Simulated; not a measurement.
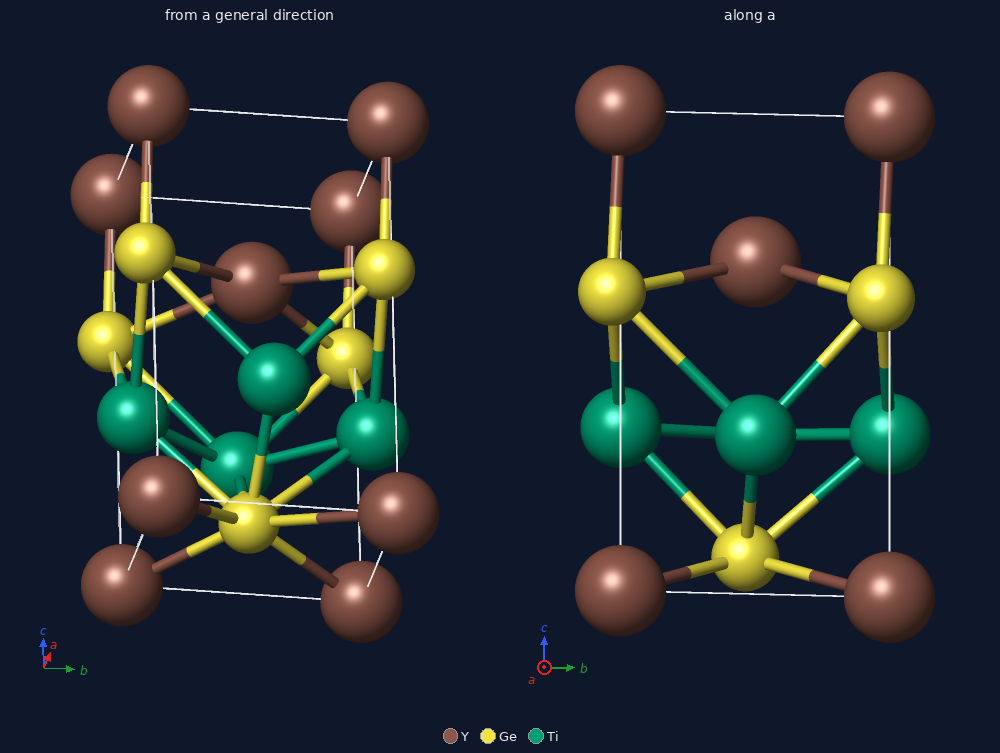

This ball-and-stick model is shown from a general direction and along the a axis. Thin lines show the unit cell, with boundary atoms drawn in all their periodic places.

Lattice: a = 4.046 Å, b = 4.207 Å, c = 7.517 Å, α = 91.39°, β = 93.14°, γ = 89.87°.

Sticks join Ge–Ti up to 3.44 Å, Ge–Y up to 3.43 Å, Ti–Ti up to 2.94 Å (cut-off distances).

Question: Which compound is drawn?

Answer: YTiGe. The cell holds 2 Y, 2 Ti, 2 Ge, counting shared atoms by their share.

Question: Describe the connectivity.

Answer: The bonds build a three-dimensional framework.

The geometry is that of a known structure type with the cell strained and the atoms shaken on purpose, without relaxation. An electronic-structure calculation with the program was run on it.

At this level of theory the cell isn't at rest (force components up to 1.9 eV/Å), so its distances can differ from those at equilibrium, the more so the softer the solid.

Time and hardware: the run behind this (6 atoms in its input) needed 59 s (wall time) on 2 threads (processor not recorded). The program was a development build.
